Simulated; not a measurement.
System: YbAg (slab).

```
CELL_PARAMETERS angstrom
4.02994 0.00000 0.00000
0.00000 4.32532 0.00000
0.00000 0.00000 34.39868
ATOMIC_POSITIONS crystal
Ag 0.75000 0.00170 0.44589
Yb 0.25000 0.50170 0.46625
Yb 0.75000 0.00170 0.53375
Ag 0.25000 0.50170 0.55411
```

Built by placing these elements on a known structure type; computed without spin polarisation; no Hubbard U on the f states and no spin–orbit coupling.

The calculation used DFT PBE+D3(BJ), scalar-relativistic, plane waves, PAW.

What can the converged valence pseudo-density and electron localisation function tell about the bonding?

Yb–Ag (3.02 Å): ρ is about 0.18 e/Å³ halfway; the ELF is about 0.20 at the midpoint; no shared electron pair shows on this line.
Bader's partition of the density gives Ag −1.13 and Yb +1.13 e.

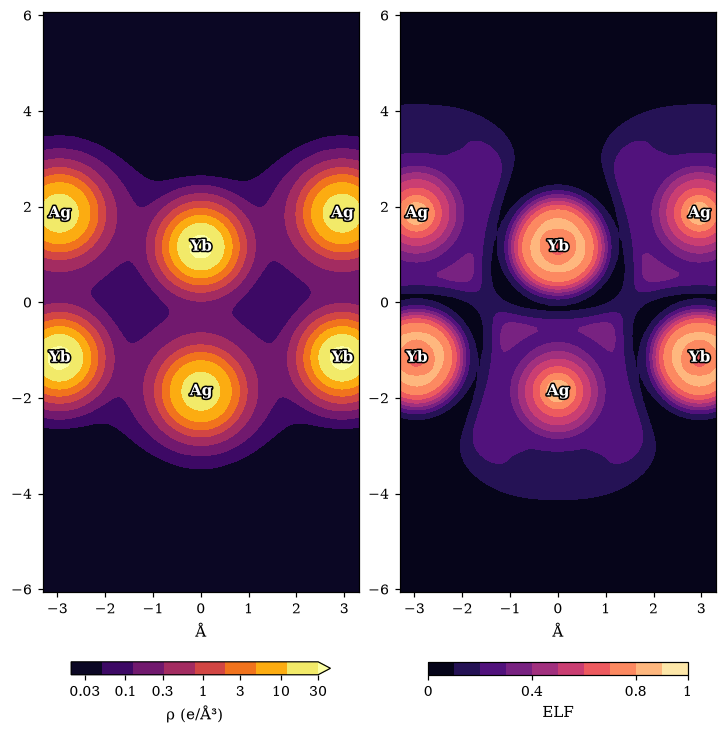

Computed valence pseudo-density and electron localisation function on the (110) plane of the calculation cell, a cut from vacuum to vacuum, in this order. 

The density is the valence pseudo-density of a PAW calculation; it isn't the true density close to the nuclei.

Run time: the PBE+D3(BJ) single point behind this (4 atoms in its input) took 1.7 min of wall time on 4 threads of Arm Neoverse V2, with a peak memory of 3 GiB. Launch command: `dft run input.yaml --threads 4 --pin off --max-ram 10240MiB --backend cpu --events-out ev --progress --plain --runs-dir out`. The host was shared, so the time is rough. The program was a development build.
